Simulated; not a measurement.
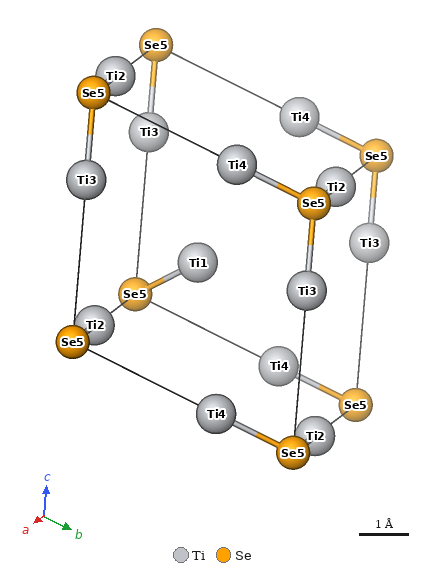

This is the input geometry for a relaxation of a crystal of Ti₄Se (a generated structure, set up in I-43m) (coarse preliminary run). A ball-and-stick model of the cell of the calculation, seen slightly off an axis.

All numbers below come from an electronic-structure code, DFT PBE, scalar-relativistic, plane waves, PAW.

The input:
```yaml
crystal:
  lattice:
    - [-2.99335705, 2.99335705, 2.99335705]
    - [2.99335705, -2.99335705, 2.99335705]
    - [2.99335705, 2.99335705, -2.99335705]
  atoms:
    - { symbol: Ti, position: [0.34959999, 0.34959999, 0.34959999], spin: 1.0 }
    - { symbol: Ti, position: [0.65040001, 0.0, 0.0], spin: 1.0 }
    - { symbol: Ti, position: [0.0, 0.0, 0.65040001], spin: -1.0 }
    - { symbol: Ti, position: [0.0, 0.65040001, 0.0], spin: -1.0 }
    - { symbol: Se, position: [0.0, 0.0, 0.0] }
basis:
  ecutwfc: 420
kpoints:
  mp_grid: { grid: [4, 4, 4] }
hamiltonian:
  xc: pbe
scf:
  occupations: { method: gaussian, width: 0.1 }
  lower_state_search: "off"
output:
  forces: true
  stress: true
  eigenvalues: true
  populations: true
magnetization:
  spin_polarized: true
relax:
  adjacent_minimum: "off"
  f_tol: 0.04
  max_steps: 70
  cell: { stress_tol: 0.4 }
```

Command:
```bash
dft run input.yaml --threads 1 --pin off --max-ram 2560MiB --backend cpu --events-out ev --progress --plain --runs-dir out
```

Question: Predict the outcome.

Answer: After 11 accepted moves (13 points after the start) the energy has fallen by 4454 meV per atom. The largest force component goes from 11 to 0.0056 eV/Å. Pressure: 61.33 GPa at the start and −0.03 GPa at the end. The line search rejected the trial step at point 11 of the run, counted from 0. The SCF was repeated once at an unchanged geometry on a basis and grid sized afresh for the cell, which shifted the energy by 0.5 meV per atom at most. The largest moves relative to the cell, 1.10 Å, are those of Ti1, Ti2, Ti3 and Ti4. Ti2 goes along [−1 3 3]. Se stays in place. Cell: a = b = c 5.185 → 4.892 Å (−5.7 %), α 109.5° → 102.7°, β 109.5° → 112.9°, γ 109.5° → 112.9°. Volume −16.9 %. Near-neighbour distances that change, for instance: Ti1–Ti3 2.960 → 4.791 Å, Ti1–Ti3 (another image) 4.421 → 2.760 Å, Ti1–Se5 3.372 → 2.508 Å, Ti1–Se5 (another image) 1.813 → 2.614 Å. New near contacts form: Ti1–Se5 (3.37 → 2.51 Å), Ti1–Ti3 (4.42 → 2.76 Å), Ti1–Ti4 (4.42 → 2.76 Å), Ti2–Se5 (3.37 → 2.51 Å). Among the angles between lasting bonds that change: Ti1–Se5–Ti2 109.5° → 69.0°, Ti1–Se5–Ti3 109.5° → 132.8°. The space group (tolerance 0.01 Å) goes from I-43m (No. 217) to I-42m (No. 121). The program noted that the starting moments weren't kept. The run may lie on a higher electronic state than the lowest, so the end point isn't shown to be the ground-state structure.

The structure at the end:

```
Ti Se
1.0
    -3.05364    2.70208    2.70208
     3.05364   -2.70207    2.70207
     3.05364    2.70207   -2.70207
Ti Se
4 1
Direct
  0.38743 0.54651 0.54651
  0.61257 0.15908 0.15908
  0.00000 0.84092 0.45349
  0.00000 0.45349 0.84092
  0.00000 0.00000 0.00000
```

After the run, drawn alike:

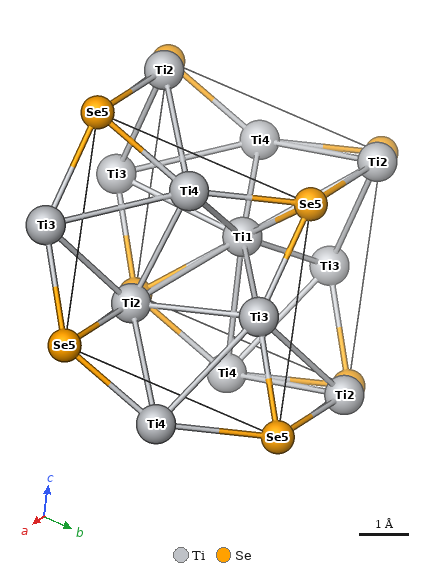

The PBE cell relaxation behind this (5 atoms in its input) took 6.5 min of wall time on one thread of Arm Neoverse V2, with a peak memory of 0.48 GiB. The host was shared, so the time is rough. The program was a development build.
